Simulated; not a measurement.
Co3Sn2

Input

```
crystal:
  lattice:
    - [4.68407744, 0.0, 0.0]
    - [0.0, 4.68407744, 0.0]
    - [0.0, 0.0, 4.68407744]
  atoms:
    - { symbol: Co, position: [0.5, 0.0, 0.0], spin: 1.42 }
    - { symbol: Co, position: [0.0, 0.5, 0.0], spin: 1.42 }
    - { symbol: Co, position: [0.0, 0.0, 0.5], spin: 1.42 }
    - { symbol: Sn, position: [0.5, 0.5, 0.5] }
    - { symbol: Sn, position: [0.0, 0.0, 0.0] }
basis:
  ecutwfc: 420
kpoints:
  mp_grid: { grid: [8, 8, 8] }
hamiltonian:
  xc: pbe
scf:
  occupations: { method: gaussian, width: 0.1 }
output:
  forces: true
  stress: true
  eigenvalues: true
  populations: true
  write_density: true
  write_potential: true
  elf: true
  volumetric_format: npy
magnetization:
  spin_polarized: true
relax:
  adjacent_minimum: "off"
  f_tol: 0.01
  max_steps: 80
  cell: { stress_tol: 0.05 }
```

Launched as:

```sh
dft run input.yaml --threads 1 --pin off --max-ram 2560MiB --backend cpu --events-out ev --progress --plain --runs-dir out
```

Below, planes, directions and counts refer to the conventional cell (a = 4.70 Å, b = 4.70 Å, c = 4.70 Å, α = 90.00°, β = 90.00°, γ = 90.00°).

The fields are those of the run's last geometry, not of the input's.

Space group Pm-3m; a structure generated by program, which may or may not match a known phase; spin-polarised.

Level of theory: DFT PBE, scalar-relativistic, plane waves, PAW.

Core electrons are frozen (PAW), and the valence fields are smoothed inside the atomic spheres.

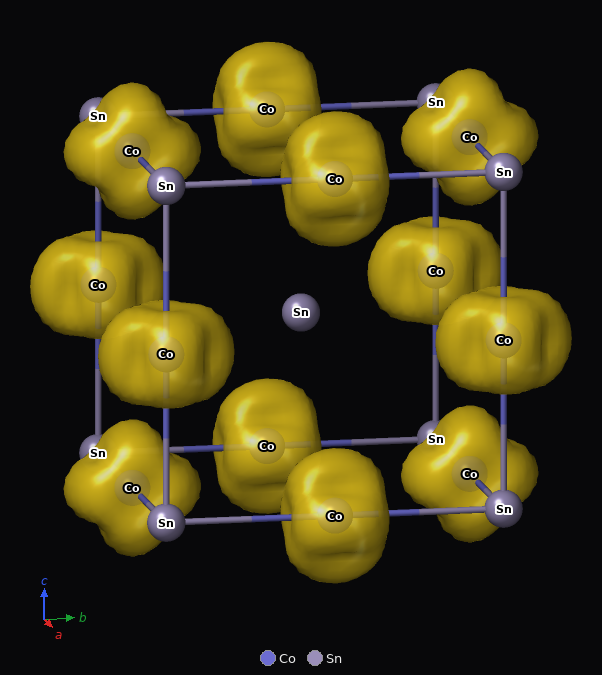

Figure 1. Isosurface of the spin density at +0.1 e/Å³ (yellow), seen slightly off an axis. Sticks mark near contacts.

Q: Where is the spin, and how is it ordered?

A: The spin density sits on Co: +1.4 μB (×3) in one cell of 5 atoms: parallel moments (a ferromagnetic arrangement) in this solution. The cell of the calculation (5 atoms) carries 4.1 μB of net spin moment.

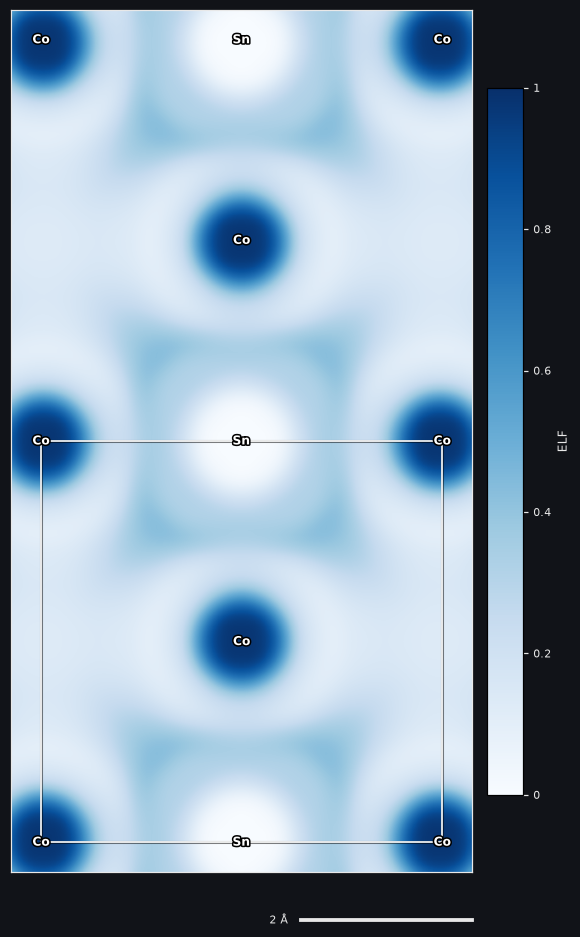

Figure 2. ELF on the (100) plane of the conventional cell.

Q: What does the map show?

A: The plane passes through Co and Sn nuclei.
Co–Sn (2.35 Å): the ELF is about 0.30 at the midpoint.
The features right at Co lie inside the PAW spheres, where the map follows smoothed inner orbitals and isn't to be read closely.

Q: Does the calculation give a band gap?

A: It has no gap at the Fermi level at this level of theory.

Timing: a run of the PBE cell relaxation behind this (5 atoms in its input) took 1.8 min of wall time on one thread of Arm Neoverse V2, with a peak memory of 0.57 GiB. The host was shared, and the program was a development build.
